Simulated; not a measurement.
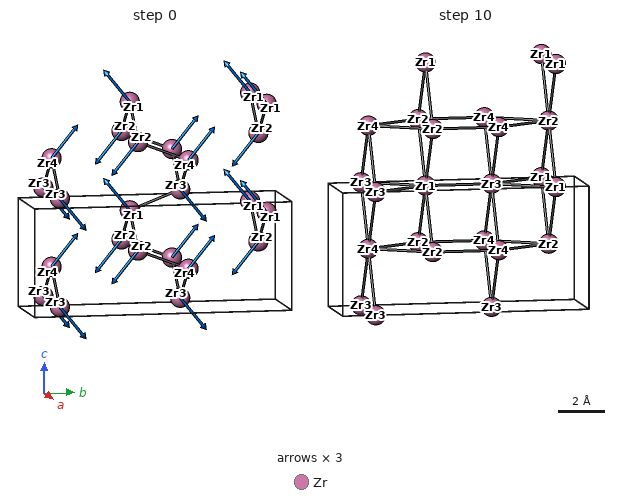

The structure of a crystal of Zr (built on the black phosphorus_64 type) (coarse preliminary run) before (left) and after (right) a relaxation, at one scale. The blue arrows give the displacements (the part carried along by the change of the cell is left out), 3 times their true length.

Style: ball-and-stick. Shown: the conventional cell (2 times the calculation's cell), repeated 1 × 1 × 2 with one cell outlined, slightly off an axis. Lengths and directions refer to the drawn axes.

Case: black phosphorus type (Cmce, No. 64).

Method: DFT PBE, scalar-relativistic, plane waves, PAW. Settings: plane-wave cutoff 420 eV; k-point mesh 6 × 6 × 4; occupations gaussian; smearing width 0.1 eV; no spin polarisation; cell and atoms relaxed; force threshold 0.04 eV/Å; at most 70 steps.

### What changed between the two?

The largest moves relative to the cell, 0.63 Å, are those of Zr1, Zr2, Zr3 and Zr4. Zr2 goes along [0 −1 −3]. Cell: a 3.605 → 3.180 Å (−11.8 %), b 11.435 → 10.950 Å (−4.2 %), c 4.770 → 5.415 Å (+13.5 %). Volume −4.1 %. Among the contacts that change: Zr1–Zr3 4.009 → 2.994 Å, Zr1–Zr2 2.362 → 3.139 Å, Zr1–Zr2 (another image) 3.711 → 3.140 Å, Zr1–Zr3 (another image) 2.400 → 2.938 Å. New bonds form: Zr1–Zr3 (4.01 → 2.99 Å), Zr2–Zr4 (4.01 → 2.99 Å). Bond angles that change, for instance: Zr2–Zr1–Zr2 99.5° → 60.9°, Zr2–Zr1–Zr3 103.4° → 90.0°. The space group (tolerance 0.01 Å) goes from Cmce (No. 64) to Fmmm (No. 69). After 8 accepted moves (10 points after the start) the energy has fallen by 1881 meV per atom. The largest force component goes from 3.4 to 0.022 eV/Å. The pressure goes from 10.95 to 0.19 GPa. The line search rejected the trial step at point 6 of the run, counted from 0. The SCF was repeated once at an unchanged geometry on a basis and grid sized afresh for the cell, which shifted the energy by 0.3 meV per atom at most.

Run time: the PBE cell relaxation behind this (4 atoms in its input) took 36 s on one thread (processor not recorded). The program was a development build.
